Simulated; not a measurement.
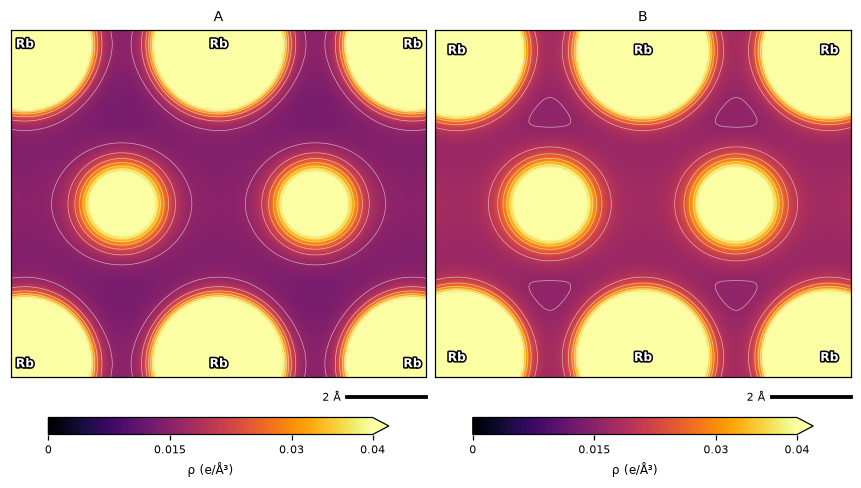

Rb. The valence pseudo-density of two cells that differ in size, on the (100) plane of each (indices in the axes of the calculation cell), at one length scale and on one colour scale; one has 75.0 and the other 84.3 Å³ an atom.

All numbers below come from DFT, LDA (PW92), plane waves (420 eV) with PAW, scalar-relativistic.

The larger cell:

```yaml
crystal:
  lattice:
    - [4.90671, 0.00000, 0.00000]
    - [-2.45335, 4.24933, 0.00000]
    - [0.00000, 0.00000, 8.09091]
  atoms:
    - { symbol: Rb, position: [0.33333, 0.66667, 0.25000] }
    - { symbol: Rb, position: [0.66667, 0.33333, 0.75000] }
```

The smaller cell: a = 4.718 Å, b = 4.718 Å, c = 7.779 Å, α = 90.00°, β = 90.00°, γ = 120.00°.

Q: Which is the denser cell? Describe the effect of the change.

A: Panel B is the smaller cell, by 11 % in volume. From the larger cell to the smaller, the shortest Rb–Rb contact goes from 4.91 to 4.72 Å, and the density at its midpoint from 0.02 to 0.02 e/Å³; the pressure goes from −0.2 to 0.1 GPa.

Two timed runs behind this (inputs of 2 atoms) took 2.5 s of wall time each, on 2 threads (processor not recorded). The program was a development build.
